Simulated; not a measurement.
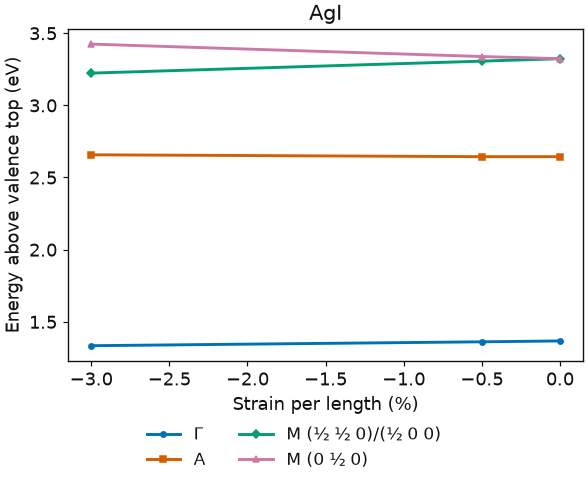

Lowest conduction level at each named k point, counted from the valence-band top at Γ.

System: wurtzite AgI, space group P6_3mc (No. 186), 4 atoms in the cell, relaxed with r2SCAN; unstrained, a = 4.651 Å, c = 7.599 Å (hexagonal axes). The cell is strained along x with the other two lengths held, and the atoms are relaxed again with r2SCAN. Points keep the names of the unstrained cell; those that the strain makes unlike carry their reduced coordinates. Level of theory: PBE, built-in PAW set, no spin polarisation, no spin-orbit coupling, 6×6×4 k mesh, 420 eV cutoff.

How does the strain split the M points of the conduction band?

Unstrained, the M points are equivalent. At −3 % the lowest conduction level is 3.22 eV at M (½ ½ 0)/(½ 0 0) and 3.42 eV at M (0 ½ 0) above the valence top, a splitting of 0.20 eV, or 67 meV for each 1 % of strain on average.

Which of these conduction levels is lowest, and does that change?

The lowest is the one at Γ, over the whole range, so among these points the gap stays direct.

The values:
| strain | Γ (eV) | A (eV) | M (½ ½ 0)/(½ 0 0) (eV) | M (0 ½ 0) (eV) |
| --- | --- | --- | --- | --- |
| −3 % | 1.33 | 2.66 | 3.22 | 3.42 |
| −0.5 % | 1.36 | 2.64 | 3.31 | 3.34 |
| 0 % | 1.37 | 2.64 | 3.32 | 3.32 |

The valence top at Γ is single at −3 % and twofold at 0 %, so the reference level changes its character along the series. Spin-orbit coupling is left out, which matters for I. LDA, GGA and most meta-GGA functionals understate gaps.

Timing: 3 timed runs behind this (PBE single point; inputs of 4 atoms) took 7.5 to 31 s of wall time each, on 2 to 4 threads of Arm Neoverse V1 or Intel Xeon at 2.5 GHz (Skylake/Cascade Lake), where recorded. Launch command of the longest: `dft run input.yaml --threads 2 --pin off --max-ram 2211MiB --backend cpu --events-out ev --progress --plain --runs-dir out`. Some hosts were shared, so the times are rough. The program was a development build.
